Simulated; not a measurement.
**Run report: PbF2, band-structure calculation (part 2 of 2)**

Continued. System: PbF2 (slab, 9 atoms in the cell). Method: DFT PBE, spin-orbit coupling, plane waves, PAW; cutoff 420 eV, 9×9×1 k-mesh, Gaussian smearing of 0.05 eV. It belongs to a series of runs on one base structure; here: bands of the relaxed slab with spin-orbit coupling.

Geometry of the input (Å; fractional positions):
```
4.2427  0.0000  0.0000
-2.1214  3.6743  0.0000
0.0000  0.0000  23.6605
F  0.0000  0.0000  0.3255
Pb 0.6667  0.3333  0.3553
F  0.3333  0.6667  0.3935
F  0.6667  0.3333  0.4612
Pb 0.3333  0.6667  0.5000
F  0.0000  0.0000  0.5388
F  0.3333  0.6667  0.6065
Pb 0.0000  0.0000  0.6447
F  0.6667  0.3333  0.6745
```

## Output, continued
```
  k-point 0: bands = ["-22.9955", "-22.9955", "-22.7760", "-22.7760", "-22.4777", "-22.4777", "-22.4279", "-22.4279", "-21.8577", "-21.8577", "-21.8545", "-21.8545", "-17.9579", "-17.9579", "-17.8876", "-17.8876", "-17.7678", "-17.7678", "-17.7595", "-17.7595", "-17.7480", "-17.7480", "-17.7479", "-17.7479", "-15.4159", "-15.4159", "-15.3481", "-15.3481", "-15.3243", "-15.3243", "-15.2000", "-15.2000", "-15.1970", "-15.1970", "-15.1953", "-15.1953", "-15.1833", "-15.1833", "-15.1801", "-15.1801", "-15.1719", "-15.1719", "-7.7303", "-7.7303", "-6.9833", "-6.9833", "-6.5666", "-6.5666", "-4.7717", "-4.7717", "-4.6051", "-4.6051", "-4.5394", "-4.5394", "-4.4969", "-4.4969", "-4.4620", "-4.4620", "-4.4374", "-4.4374", "-3.8763", "-3.8763", "-3.8561", "-3.8561", "-3.8330", "-3.8330", "-3.7922", "-3.7922", "-3.6397", "-3.6397", "-3.6309", "-3.6309", "-3.5425", "-3.5425", "-3.5360", "-3.5360", "-3.4179", "-3.4179", "-3.1265", "-3.1265", "-3.0899", "-3.0899", "-2.2984", "-2.2984", "2.3801", "2.3801", "2.4363", "2.4363", "2.9177", "2.9177", "4.4639", "4.4639", "4.4668", "4.4668", "4.8299", "4.8299", "5.0371", "5.0371", "5.4683", "5.4683", "5.4746", "5.4746", "5.9237", "5.9237", "6.0717", "6.0717", "6.2559", "6.2559", "7.1199", "7.1199", "8.0975", "8.0975", "9.8350", "9.8350", "9.8938", "9.8938", "11.2754", "11.2754", "11.3564", "11.3564", "11.6503", "11.6503", "11.7597", "11.7597", "11.8223", "11.8223", "12.3991", "12.3991", "12.4031", "12.4031", "12.7032", "12.7032"]
  k-point 1: bands = ["-22.9808", "-22.9808", "-22.7755", "-22.7755", "-22.4736", "-22.4736", "-22.4287", "-22.4287", "-21.8639", "-21.8639", "-21.8610", "-21.8610", "-17.9523", "-17.9523", "-17.8865", "-17.8865", "-17.7686", "-17.7685", "-17.7606", "-17.7606", "-17.7400", "-17.7399", "-17.7388", "-17.7388", "-15.4069", "-15.4069", "-15.3459", "-15.3459", "-15.3228", "-15.3228", "-15.2002", "-15.2002", "-15.1940", "-15.1940", "-15.1912", "-15.1912", "-15.1746", "-15.1746", "-15.1710", "-15.1710", "-15.1685", "-15.1685", "-7.7963", "-7.7963", "-7.1004", "-7.1004", "-6.7304", "-6.7304", "-4.8763", "-4.8763", "-4.7162", "-4.7162", "-4.6142", "-4.6142", "-4.5310", "-4.5310", "-4.4144", "-4.4144", "-4.3438", "-4.3438", "-3.9789", "-3.9789", "-3.9239", "-3.9239", "-3.8838", "-3.8838", "-3.7878", "-3.7878", "-3.6352", "-3.6352", "-3.5139", "-3.5139", "-3.4889", "-3.4889", "-3.4112", "-3.4112", "-3.2835", "-3.2835", "-3.0422", "-3.0422", "-2.9268", "-2.9268", "-2.2754", "-2.2754", "2.4155", "2.4155", "2.4903", "2.4903", "2.8904", "2.8904", "4.2209", "4.2210", "4.6727", "4.6727", "4.8093", "4.8093", "5.0551", "5.0551", "5.3207", "5.3207", "5.5706", "5.5706", "5.9975", "5.9975", "6.0967", "6.0967", "6.1855", "6.1855", "7.2540", "7.2540", "8.3888", "8.3888", "9.9309", "9.9309", "10.0696", "10.0696", "10.2792", "10.2792", "11.0472", "11.0473", "11.6214", "11.6214", "11.8023", "11.8023", "12.3632", "12.3632", "12.4560", "12.4560", "12.5684", "12.5684", "12.8237", "12.8237"]
  k-point 2: bands = ["-22.9415", "-22.9415", "-22.7767", "-22.7767", "-22.4653", "-22.4653", "-22.4306", "-22.4306", "-21.8779", "-21.8779", "-21.8756", "-21.8756", "-17.9398", "-17.9398", "-17.8822", "-17.8822", "-17.7707", "-17.7707", "-17.7649", "-17.7649", "-17.7192", "-17.7192", "-17.7158", "-17.7158", "-15.3874", "-15.3874", "-15.3402", "-15.3402", "-15.3149", "-15.3149", "-15.2022", "-15.2022", "-15.1941", "-15.1941", "-15.1843", "-15.1843", "-15.1777", "-15.1777", "-15.1356", "-15.1356", "-15.1348", "-15.1348", "-7.9451", "-7.9451", "-7.3675", "-7.3675", "-7.0902", "-7.0902", "-5.0910", "-5.0910", "-4.9354", "-4.9354", "-4.6696", "-4.6696", "-4.5457", "-4.5457", "-4.5113", "-4.5113", "-4.3246", "-4.3246", "-4.1504", "-4.1504", "-3.9682", "-3.9682", "-3.8965", "-3.8965", "-3.6736", "-3.6736", "-3.6285", "-3.6285", "-3.3800", "-3.3800", "-3.3614", "-3.3614", "-3.1934", "-3.1934", "-3.1474", "-3.1474", "-2.7975", "-2.7975", "-2.5228", "-2.5228", "-2.1780", "-2.1780", "2.4110", "2.4110", "2.6218", "2.6218", "2.8348", "2.8348", "3.9612", "3.9612", "4.5814", "4.5814", "4.8161", "4.8161", "5.1960", "5.1960", "5.5847", "5.5847", "5.7949", "5.7949", "5.9987", "5.9987", "6.0669", "6.0669", "6.5671", "6.5671", "7.6239", "7.6239", "8.8707", "8.8707", "8.9721", "8.9721", "9.5777", "9.5777", "10.4095", "10.4095", "10.8216", "10.8216", "11.3118", "11.3118", "11.6007", "11.6007", "11.8004", "11.8004", "11.8311", "11.8311", "12.2527", "12.2527", "12.2719", "12.2719"]
  k-point 11: bands = ["-22.8138", "-22.8138", "-22.8132", "-22.8132", "-22.4650", "-22.4650", "-22.4387", "-22.4387", "-21.8963", "-21.8962", "-21.8922", "-21.8922", "-17.9053", "-17.9053", "-17.8763", "-17.8763", "-17.7701", "-17.7701", "-17.7671", "-17.7671", "-17.6864", "-17.6864", "-17.6648", "-17.6648", "-15.3395", "-15.3395", "-15.3277", "-15.3277", "-15.2941", "-15.2941", "-15.2016", "-15.2016", "-15.1987", "-15.1987", "-15.1678", "-15.1678", "-15.1616", "-15.1616", "-15.0804", "-15.0804", "-15.0555", "-15.0555", "-8.1220", "-8.1220", "-7.9099", "-7.9099", "-7.9095", "-7.9095", "-5.3458", "-5.3458", "-5.2830", "-5.2830", "-5.0285", "-5.0285", "-4.5691", "-4.5691", "-4.5372", "-4.5372", "-4.4654", "-4.4654", "-4.2740", "-4.2740", "-4.0283", "-4.0282", "-4.0161", "-4.0161", "-3.5029", "-3.5029", "-3.4869", "-3.4869", "-3.3650", "-3.3650", "-3.3533", "-3.3533", "-2.9914", "-2.9914", "-2.9763", "-2.9763", "-2.1282", "-2.1282", "-1.7478", "-1.7478", "-1.7315", "-1.7315", "2.7132", "2.7132", "2.8897", "2.8897", "3.1505", "3.1506", "4.1747", "4.1747", "4.7337", "4.7337", "4.8737", "4.8737", "4.8828", "4.8828", "5.0000", "5.0000", "6.0678", "6.0678", "7.7294", "7.7294", "7.9502", "7.9503", "8.1739", "8.1739", "8.2015", "8.2016", "8.5149", "8.5149", "8.5770", "8.5770", "8.7158", "8.7158", "8.7284", "8.7284", "8.9528", "8.9528", "9.4315", "9.4315", "9.4531", "9.4531", "9.7075", "9.7075", "10.4276", "10.4276", "10.4468", "10.4468", "10.6286", "10.6286"]
--- Löwdin populations: 9 sites ---
  site symbol       q [e]
     0      F      7.5652
     1     Pb     12.8266
     2      F      7.5366
     3      F      7.5288
     4     Pb     12.8462
     5      F      7.5288
     6      F      7.5366
     7     Pb     12.8266
     8      F      7.5652
  spilling = 0.002849 (of n_electrons = 84.000000)
```

## File populations.tsv
```
# site	symbol	l	j	q
# orbitals = lowdin
# n_electrons = 84.000000
# spilling = 0.002849
0	F	0_2S	0.5	1.928502
0	F	1_2P	0.5	1.889846
0	F	1_2P	1.5	3.746871
1	Pb	0_6S	0.5	1.946016
1	Pb	1_6P	0.5	0.337776
1	Pb	1_6P	1.5	0.545051
1	Pb	2_5D	1.5	3.999241
1	Pb	2_5D	2.5	5.998507
2	F	0_2S	0.5	1.920578
2	F	1_2P	0.5	1.879979
2	F	1_2P	1.5	3.736020
3	F	0_2S	0.5	1.919893
3	F	1_2P	0.5	1.877486
3	F	1_2P	1.5	3.731443
4	Pb	0_6S	0.5	1.941338
4	Pb	1_6P	0.5	0.337032
4	Pb	1_6P	1.5	0.569960
4	Pb	2_5D	1.5	3.999256
4	Pb	2_5D	2.5	5.998661
5	F	0_2S	0.5	1.919893
5	F	1_2P	0.5	1.877485
5	F	1_2P	1.5	3.731442
6	F	0_2S	0.5	1.920577
6	F	1_2P	0.5	1.879978
6	F	1_2P	1.5	3.736017
7	Pb	0_6S	0.5	1.946016
7	Pb	1_6P	0.5	0.337776
7	Pb	1_6P	1.5	0.545050
7	Pb	2_5D	1.5	3.999241
7	Pb	2_5D	2.5	5.998507
8	F	0_2S	0.5	1.928502
8	F	1_2P	0.5	1.889847
8	F	1_2P	1.5	3.746874
```

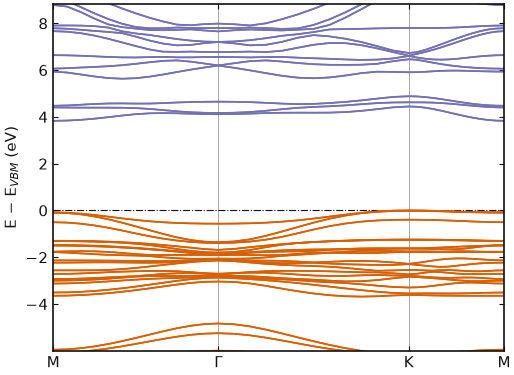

Figure 1. Band structure along M–Γ–K–M, with energies from the valence-band top. There is a gap of 3.83 eV on this path, indirect, from K to M.

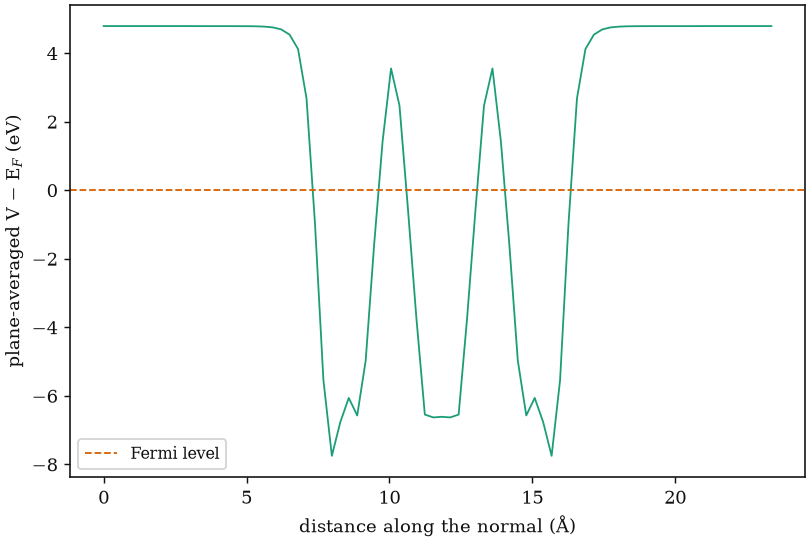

Figure 2. Plane average of the electrostatic potential energy of an electron across the cell, from the Fermi level. The vacuum level lies 4.79 eV above the Fermi level.

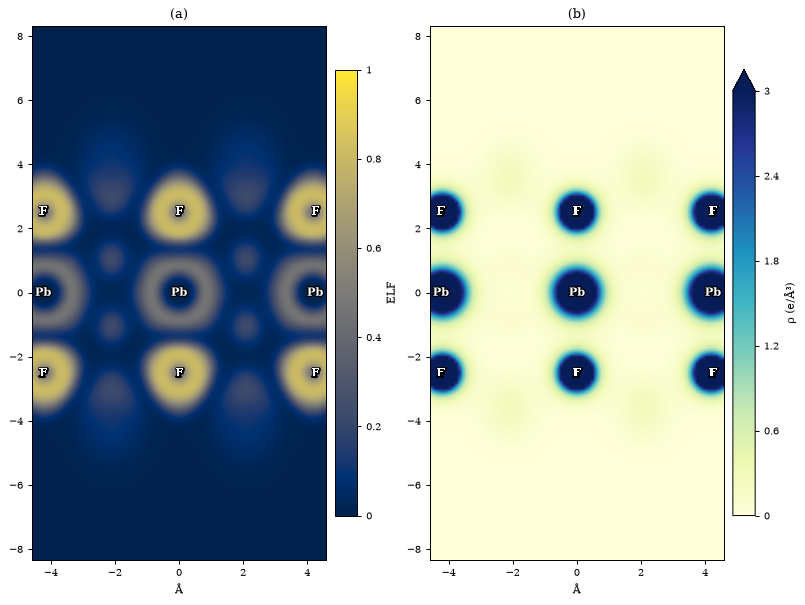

Figure 3. (a) electron localisation function; (b) valence electron density on the (100) plane of the calculation cell, a cut from vacuum to vacuum. Atoms in the plane: F and Pb. Pb–F (2.52 Å): the density is about 0.28 e/Å³ at the midpoint, with its minimum of 0.25 e/Å³ about 1.4 Å from Pb; the ELF is about 0.15 at the midpoint, as expected for ionic bonding with no shared pair. The density dies away to nearly zero in the vacuum. The plotted fields are those of the smooth pseudo-waves, so they aren't physical inside the PAW spheres.

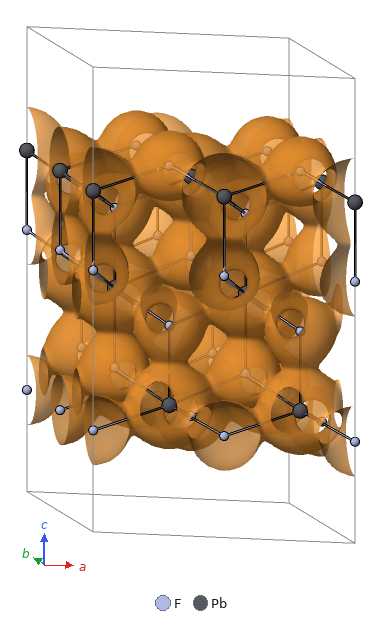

Figure 4. Isosurface of the valence pseudo-density at 0.15 e/Å³ (orange), seen slightly off an axis. Sticks mark near contacts. At this value the density is joined into sheets; it holds about 95 % of the electrons treated as valence (semicore included). On the grid the lowest density along these lines, outside the cores, is 0.26 e/Å³ (Pb–F, 2.50 Å), 0.24 e/Å³ (Pb–F, 2.55 Å) and 0.21 e/Å³ (Pb–F, 2.61 Å).

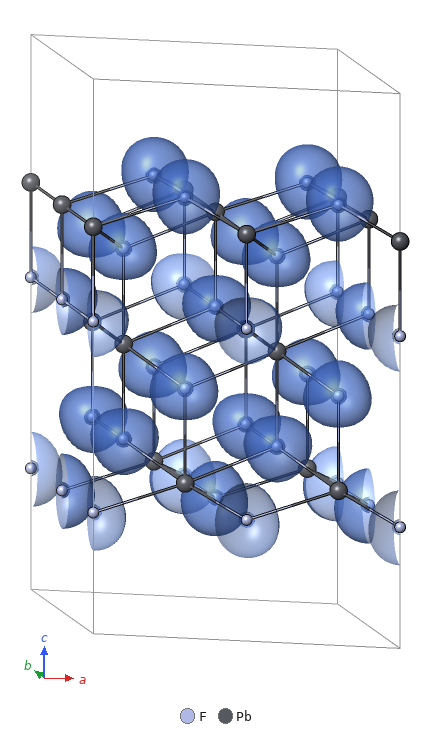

Figure 5. Isosurface of the electron localisation function at 0.6 (blue), seen slightly off an axis. Only the valence region is drawn (cores and ρ < 0.01 e/Å³ removed). Sticks mark near contacts. Counts are for one cell; the picture repeats the cell along the surface. Pb–F (2.55 Å): the ELF is about 0.15 at the midpoint, which marks ionic bonding with no shared pair.

## Summary

```csv
quantity,value
outcome,converged
electrons treated,84
free energy,−40688.7344 eV
"vacuum level above the Fermi level, top face",4.79 eV
"vacuum level above the Fermi level, bottom face",4.79 eV
Fermi energy,0.193 eV
gap on the k-point mesh,3.85 eV
gap on the band path,3.83 eV
net moment of the cell,0.00 μB
integrated absolute moment,0.00 μB
vacuum level above the Fermi level (upper face),4.79 eV
largest force (length of the vector),0.024 eV/Å
hardware,"2 threads of Arm Neoverse V2, 24 GiB of memory available, shared host"
wall time,8.3 min (CPU time 17 min)
peak memory,2.8 GiB
```

The program warns: the exchange-correlation potential is rough where the density is thin.
